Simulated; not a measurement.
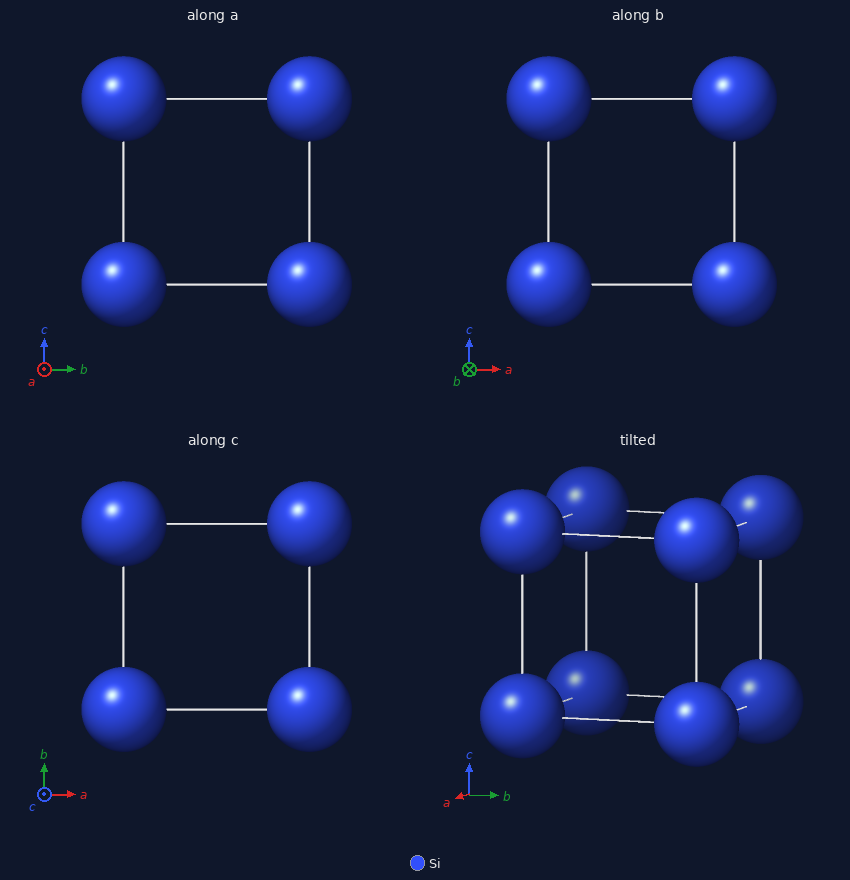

Spheres-only representation of a periodic structure, projected along the a axis, along the b axis, along the c axis and slightly off an axis. The frame is the conventional unit cell; atoms at its boundary are shown with their periodic copies.

Lattice parameters: a = 2.5303 Å, b = 2.5303 Å, c = 2.5303 Å, α = 90.000°, β = 90.000°, γ = 90.000°.

**Convert the drawing into a CIF with its space group and independent sites.**

```cif
data_structure
_symmetry_space_group_name_H-M 'P m -3 m'
_symmetry_Int_Tables_number 221
_cell_length_a 2.5303
_cell_length_b 2.5303
_cell_length_c 2.5303
_cell_angle_alpha 90.000
_cell_angle_beta 90.000
_cell_angle_gamma 90.000
_cell_volume 16.20
loop_
_atom_site_label
_atom_site_type_symbol
_atom_site_symmetry_multiplicity
_atom_site_Wyckoff_symbol
_atom_site_fract_x
_atom_site_fract_y
_atom_site_fract_z
_atom_site_occupancy
Si1 Si 1 a 0.0000 0.0000 0.0000 1
```

It goes back to a structure type filled with this element by a generator (whether the element takes this form wasn't checked). The final geometry of a relaxation with DFT, PBE, plane waves (420 eV) with PAW, scalar-relativistic is shown.

The PBE relaxation behind this took 3.3 s on one thread of Intel Xeon Platinum 8259CL (Skylake/Cascade Lake). Launch command: `dft run input.yaml --threads 1 --pin off --max-ram 3584MiB --backend cpu --events-out ev --progress --plain --runs-dir out`. The host was shared with other jobs. The program was a development build.
